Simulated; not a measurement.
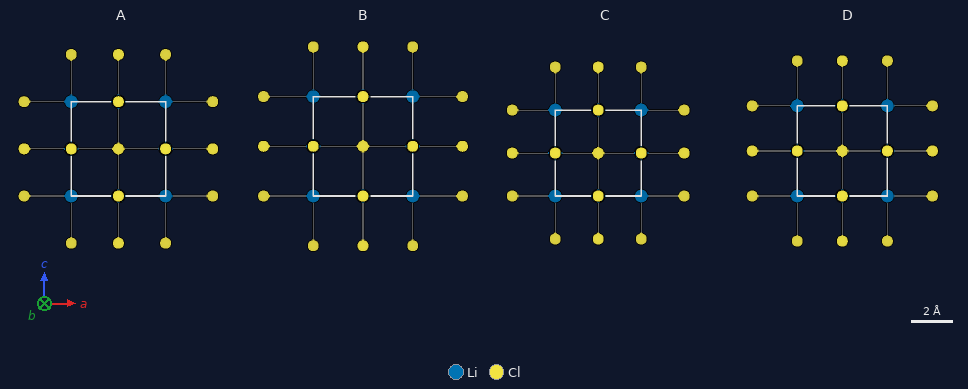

4 geometries from one relaxation of crystalline LiCl (a generated structure, set up in Pm-3m) (coarse preliminary run), in shuffled order. A ball-and-stick model of the cell of the calculation, seen along the b axis.

Level of theory: DFT PBE, scalar-relativistic, plane waves, PAW. Settings: plane-wave cutoff 420 eV; k-point mesh 4 × 4 × 4; occupations gaussian; smearing width 0.1 eV; no spin polarisation; cell and atoms relaxed; force threshold 0.04 eV/Å; at most 70 steps.

Question: Put them in the order of the run, from the start to the converged end.

Answer: C, D, A, B. They are steps 0, 1, 2, 5, at +468 meV per atom, +194 meV per atom, +54.1 meV per atom relative to the last. The atoms keep their places relative to the cell (all moves are under 0.005 Å). The drawn cell changes as follows: a = b = c 4.295 → 4.970 Å (+15.7 %); the volume changes by +55.0 %. Near-neighbour distances that change, for instance: Cl–Li 2.147 → 2.485 Å. The space group stays Pm-3m (No. 221). The energy falls by 468 meV per atom in 4 accepted moves (5 points after the start). All forces vanish by symmetry, so only the cell relaxes. Pressure: 29.74 GPa at the start and 0.28 GPa at the end. The SCF was repeated once at an unchanged geometry on a basis and grid sized afresh for the cell, which shifted the energy by 3.5 meV per atom at most. Cost: 7.2 s on 1 thread of Intel(R) Xeon(R) Platinum 8488C (Sapphire Rapids), with other jobs on the host, peak memory 0.39 GiB.
